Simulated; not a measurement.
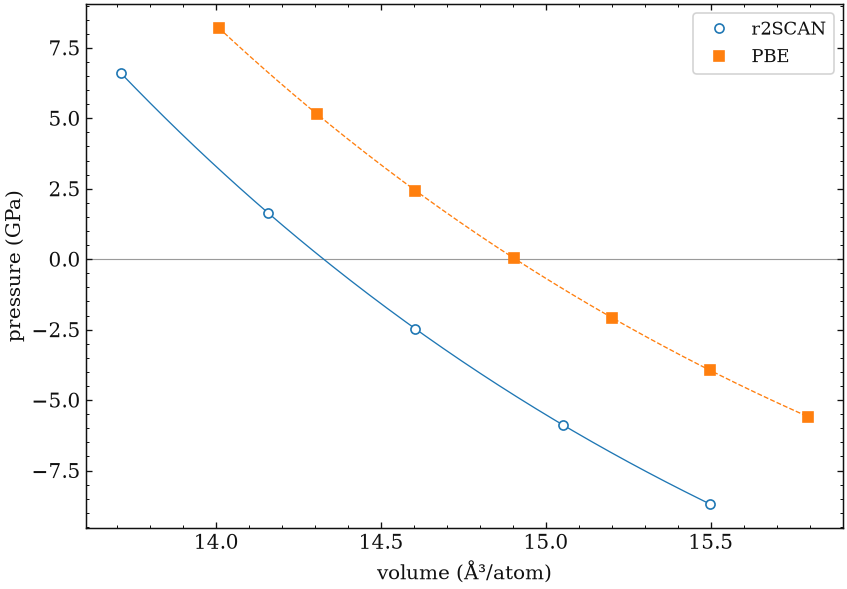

Plotted: pressure against volume, with one curve for each functional, for HgO (space group Fm-3m).

How it was computed, with a development build: equation of state of a cubic crystal from periodic Kohn-Sham density functional theory without spin, third-order Birch-Murnaghan fit to the free energies; pressure corrected for the finite basis.

```
                setting                   value
         structure type               rock salt
          atoms in cell                       2
     space group number                     225
       lattice centring  face-centred primitive
      occupation method             Fermi–Dirac
               datasets              soft-1 PAW
      density tolerance                1e-07 eV
                  bands                      17
   density cutoff ratio                       4
search for lower states                 default
```

Settings that differ: r2SCAN: wave cutoff 500 eV, k mesh 12×12×12, occupation width 0.1 eV; PBE: wave cutoff 420 eV, k mesh 38×38×38, occupation width 0.0612 eV.

Order the curves by fitted equilibrium volume, smallest first.

Answer. r2SCAN 14.33, PBE 14.91 Å³/atom.

Order the curves by fitted bulk modulus, smallest first.

Answer. PBE 112, r2SCAN 135 GPa.

Caveats: cubic model structure, not the ambient form.

The computed values:

r2SCAN:
```tsv
volume (Å³/atom)	pressure (GPa)
13.71	6.6
14.16	1.6
14.60	-2.5
15.05	-5.9
15.50	-8.7
```

PBE:
```tsv
volume (Å³/atom)	pressure (GPa)
14.01	8.2
14.31	5.1
14.60	2.4
14.90	0.0
15.20	-2.1
15.50	-3.9
15.80	-5.6
```
